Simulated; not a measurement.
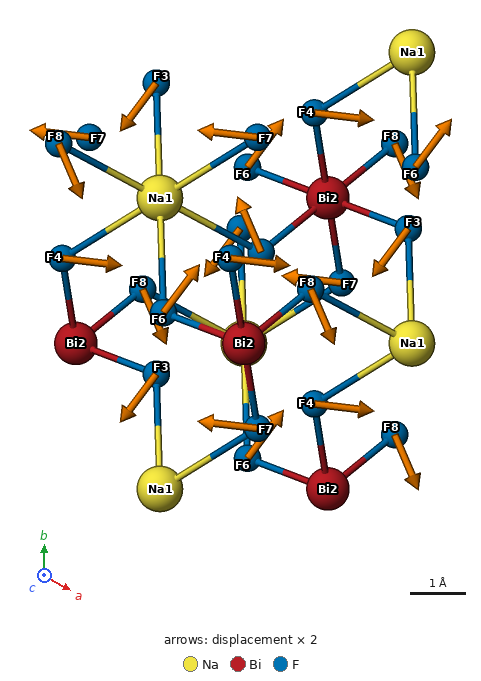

A relaxation of solid NaBiF$_{6}$ (a generated structure, set up in R-3). The starting structure is drawn; orange arrows show the displacements (the part carried along by the change of the cell is left out), magnified 2 times.

Style: ball-and-stick. Shown: the atoms within 5.0 Å of the atom that moves most (axes of the conventional cell (3 times the calculation's cell)), along the c axis. Lengths and directions refer to the drawn axes.

Level of theory: DFT, PAW plane waves, PBE.

Input
```yaml
crystal:
  lattice:
    - [5.295954, 0.0, 0.0]
    - [-2.647977, 4.586433, 0.0]
    - [0.0, -3.057619, 4.766798]
  atoms:
    - { symbol: Na, position: [0.5, 0.0, 0.5] }
    - { symbol: Bi, position: [0.0, 0.0, 0.0] }
    - { symbol: F, position: [0.399, 0.214, 0.24] }
    - { symbol: F, position: [0.026, 0.425, 0.24] }
    - { symbol: F, position: [0.815, 0.841, 0.24] }
    - { symbol: F, position: [0.601, 0.786, 0.76] }
    - { symbol: F, position: [0.974, 0.575, 0.76] }
    - { symbol: F, position: [0.185, 0.159, 0.76] }
  symmetry: { tolerance: 0.0003 }
kpoints:
  mp_grid: { grid: [5, 5, 5], shift: [0, 0, 0] }
magnetization:
  spin_polarized: false
scf:
  occupations: { method: fermi_dirac }
hamiltonian:
  pseudopotentials: { kind: paw }
  xc: pbe
basis:
  ecutwfc: 420
output:
  forces: true
  stress: true
  eigenvalues: true
relax:
  max_steps: 40
  cell: {}
```

Launched with:
```bash
dft run input.yaml --threads 1 --pin off --max-ram 2560MiB --backend cpu --events-out ev --progress --plain --runs-dir out
```

Which element moves most?

Fluorine: up to 0.56 Å, against 0.00 Å for bismuth.

What happened in the run?

After 15 accepted moves (20 points after the start) the energy has fallen by 122 meV per atom. The largest force component goes from 1.8 to 0.0073 eV/Å. The pressure goes from 13.33 to 0.01 GPa. The SCF was repeated 5 times at an unchanged geometry on a basis and grid sized afresh for the cell, which shifted the energy by 12.4 meV per atom at most. The largest moves relative to the cell, 0.56 Å, are those of F3, F4, F5, F6, F7 and F8. F5 goes roughly along [−1 2 0]. Bi and Na stay in place. The volume changes by +29.6 %, with a = b 5.296 → 5.826 Å (+10.0 %), c 14.300 → 15.312 Å (+7.1 %). Some distances before and after: Bi2–F3 1.939 → 2.031 Å, Na1–F3 2.430 → 2.346 Å. Bond angles that change, for instance: Na1–F3–Bi2 124.7° → 149.3°, F3–Na1–F7 83.7° → 91.1°, F3–Na1–F4 96.3° → 88.9°. The space group stays R-3 (No. 148).

Timing: the run behind this (8 atoms in its input) took 88 s of wall time on one thread (processor not recorded). The program was a development build.
